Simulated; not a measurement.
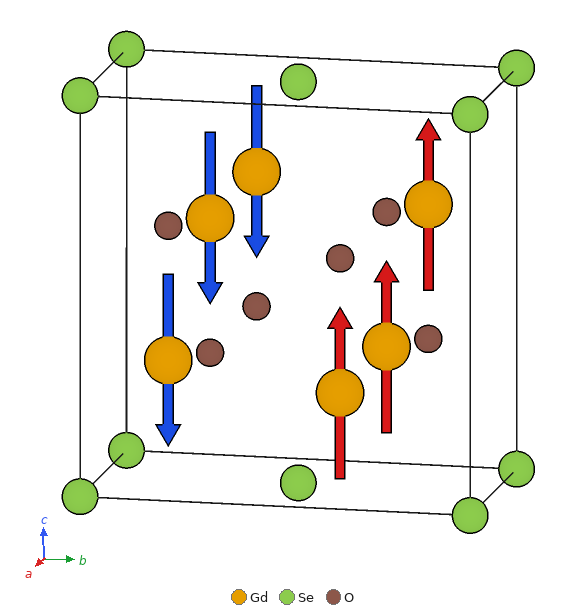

Drawn in the spheres-only manner and seen slightly off an axis. Atoms at the boundary of the cell (the run's own, in a reduced setting) (the box) are drawn once for each face, edge or corner they touch. Arrows are the site magnetic moments above 0.25 μB (those induced on non-metal atoms are left out); longer means larger, and red and blue are up and down (without spin-orbit coupling the axis itself is arbitrary).

This is the state reached for Gd2SeO2. Method used: unnamed code, DFT PBE, scalar-relativistic, plane waves, PAW. It ran with plane waves to 420 eV, k-points about 0.23 Å⁻¹ apart, Gaussian smearing of 0.05 eV, collinear spins.

Question: Characterise the magnetic order.

Answer: Antiferromagnetic (within this cell). Site moments: 2 Gd +6.8 μB and 2 Gd −6.8 μB. The net spin moment of the whole cell is 0.0 μB.

The model was built from a structure type known for this compound. The cell was then strained or its atoms displaced on purpose. It went into a calculation with the program.

The PBE single point behind this (10 atoms in its input) took 62 s of wall time on 4 threads of Arm Neoverse V1, with a peak memory of 1.8 GiB. The host was shared, so the time is rough. The program was a development build.
